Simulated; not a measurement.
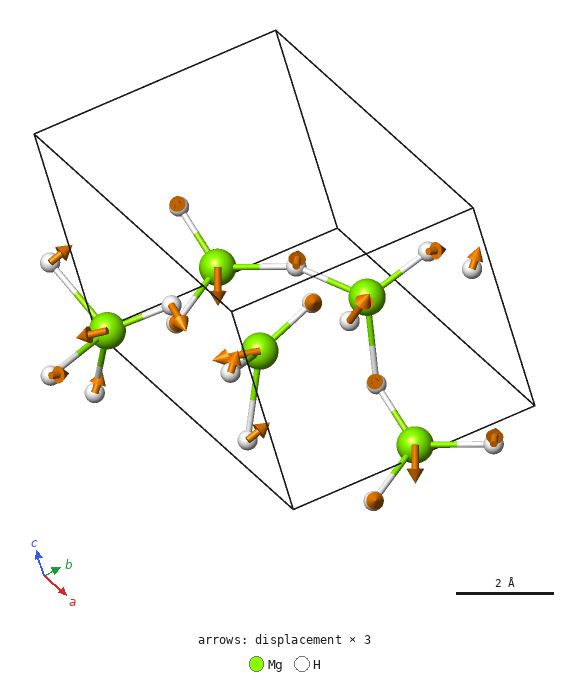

This is a relaxation of solid MgH₂ (built on the SiO2-122 type type). The starting structure is drawn; orange arrows show the displacements (the part carried along by the change of the cell is left out), magnified 3 times.

The picture is a ball-and-stick view of the cell of the calculation, seen slightly off an axis.

Case: shaken.

Theory: DFT, PBEsol, plane waves, PAW. Settings: plane-wave cutoff 420 eV; k-point mesh 4 × 4 × 4; occupations fermi dirac; smearing width 0.05 eV; no spin polarisation; cell and atoms relaxed; force threshold 0.01 eV/Å; at most 120 steps.

Question: What happened in the run?

Answer: The largest move relative to the cell is that of a Mg atom, 0.34 Å roughly along [−3 −2 −3]. Largest moves by element: Mg 0.34 Å, H 0.32 Å. The drawn cell changes as follows: a 5.605 → 5.569 Å (−0.6 %), b 11.022 → 11.147 Å (+1.1 %), c 5.529 → 5.512 Å (−0.3 %), β 122.0° → 120.7°, γ 88.2° → 88.3°; the volume changes by +2.1 %. Among the contacts that change: H–Mg 2.288 → 1.821 Å, H–Mg 2.246 → 1.817 Å, H–Mg 1.460 → 1.818 Å, H–Mg 1.516 → 1.818 Å. New near contacts form: H–Mg (2.25 → 1.82 Å), H–Mg (2.29 → 1.82 Å). Among the angles between lasting bonds that change: H–Mg–H 126.7° → 107.3°, Mg–H–Mg 158.2° → 139.4°, Mg–H–Mg 156.5° → 139.4°. The space group stays P1 (No. 1). The energy falls by 219 meV per atom in 5 accepted moves (6 points after the start). Largest force component: 3.3 eV/Å at the start, 0.0025 eV/Å at the end. Pressure: 2.92 GPa at the start and 0.00 GPa at the end. The SCF was repeated once at an unchanged geometry on a basis and grid sized afresh for the cell, which shifted the energy by 0.2 meV per atom at most. The run took 2 min on 1 × NVIDIA H100 80GB HBM3 with 2 threads of AMD EPYC 7R13 Processor (Zen 3), on a shared host, peak memory 1.3 GiB.
